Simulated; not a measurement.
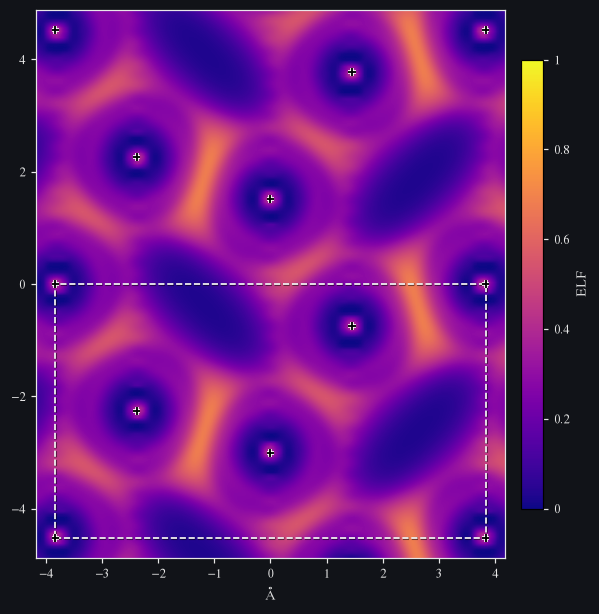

The electron localisation function on a plane through atoms (crosses mark nuclei in the plane).

These are results of DFT, r2SCAN, plane-wave PAW, default files, scalar-relativistic, not measurements.

Candidates:
A. MnHg, a = 3.31 Å, b = 3.31 Å, c = 3.31 Å, α = 90.00°, β = 90.00°, γ = 90.00°. Space group Pm-3m; spin-polarised.
B. Ga, a = 4.52 Å, b = 7.66 Å, c = 4.52 Å, α = 90.00°, β = 90.00°, γ = 90.00°. Space group Cmce.
C. Zn12S11N (cell with a defect), a = 6.62 Å, b = 6.62 Å, c = 12.52 Å, α = 90.00°, β = 90.00°, γ = 120.00°. Computed pressure about −4 GPa in this cell; spin-polarised.

> Which candidate gave the map?

Candidate B: Ga on the (100) plane of the conventional cell, which holds Ga. Ga–Ga (2.50 Å): the ELF peaks at about 0.70 between the atoms. Ga–Ga (2.69 Å): the ELF reaches about 0.55 near the midpoint.

Run times: 3 timed runs behind this (inputs of 2 to 24 atoms) took 51 s to 3.9 min of wall time each, on 1 to 4 threads of Arm Neoverse N1 or Arm Neoverse V1. The hosts were shared, and the program was a development build.
